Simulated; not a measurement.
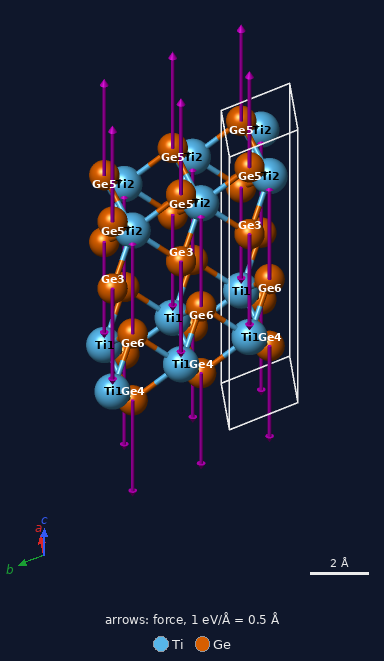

Starting geometry of a crystal of TiGe2 (a generated structure, set up in P6_3/mmc) (coarse preliminary run) with the computed forces as purple arrows. The picture is a ball-and-stick view of the cell of the calculation, repeated 2 × 3 × 1 with one cell outlined, seen from a free direction.

All numbers below come from an electronic-structure code, DFT PBE, scalar-relativistic, plane waves, PAW.

Input
```yaml
crystal:
  lattice:
    - [2.94690152, 0.0, 0.0]
    - [-1.47345076, 2.55209158, 0.0]
    - [0.0, 0.0, 11.46223852]
  atoms:
    - { symbol: Ti, position: [0.33333333, 0.66666667, 0.25] }
    - { symbol: Ti, position: [0.66666667, 0.33333333, 0.75] }
    - { symbol: Ge, position: [0.33333333, 0.66666667, 0.6275] }
    - { symbol: Ge, position: [0.66666667, 0.33333333, 0.1275] }
    - { symbol: Ge, position: [0.33333333, 0.66666667, 0.8725] }
    - { symbol: Ge, position: [0.66666667, 0.33333333, 0.3725] }
basis:
  ecutwfc: 420
kpoints:
  mp_grid: { grid: [6, 6, 2] }
hamiltonian:
  xc: pbe
scf:
  occupations: { method: gaussian, width: 0.1 }
  lower_state_search: "off"
output:
  forces: true
  stress: true
  eigenvalues: true
relax:
  adjacent_minimum: "off"
  f_tol: 0.04
  max_steps: 70
  cell: { stress_tol: 0.4 }
```

Run as
```bash
dft run input.yaml --threads 1 --pin off --max-ram 2048MiB --backend cpu --events-out ev --progress --plain --runs-dir out
```

What follows when this structure is relaxed?

It isn't relaxed: the largest force vector, on Ge atoms, is 8.10 eV/Å. The atoms end up moving mostly along the starting forces (cosine between the two patterns 1.00). The energy falls by 9.843 eV per cell of the calculation in 7 accepted moves (9 points after the start). Largest force component: 8.1 eV/Å at the start, 0.0051 eV/Å at the end. The pressure goes from 72.93 to −0.25 GPa. At 2 points the geometry stayed and the basis and grid were re-selected for the new cell (energy shift of 22.4 meV per cell of the calculation at most each time). The largest moves relative to the cell, 0.54 Å, are those of Ge3, Ge4, Ge5 and Ge6. Ge5 goes along +c. Ti stays in place. The volume changes by +22.8 %, with a = b 2.947 → 3.082 Å (+4.6 %), c 11.462 → 12.869 Å (+12.3 %). Among the contacts that change: Ti1–Ge4 2.206 → 2.764 Å, Ge3–Ge6 3.382 → 2.832 Å, Ti1–Ti1 2.947 → 3.082 Å. Bond angles that change, for instance: Ge3–Ti2–Ge5 79.1° → 99.9°, Ge3–Ti2–Ge3 83.8° → 67.8°, Ti2–Ge5–Ti2 83.8° → 67.8°. The space group stays P6_3/mmc (No. 194). The run took 46 s on 1 thread of Intel(R) Xeon(R) Platinum 8259CL CPU @ 2.50GHz (Skylake/Cascade Lake), on a shared host, peak memory 0.56 GiB.
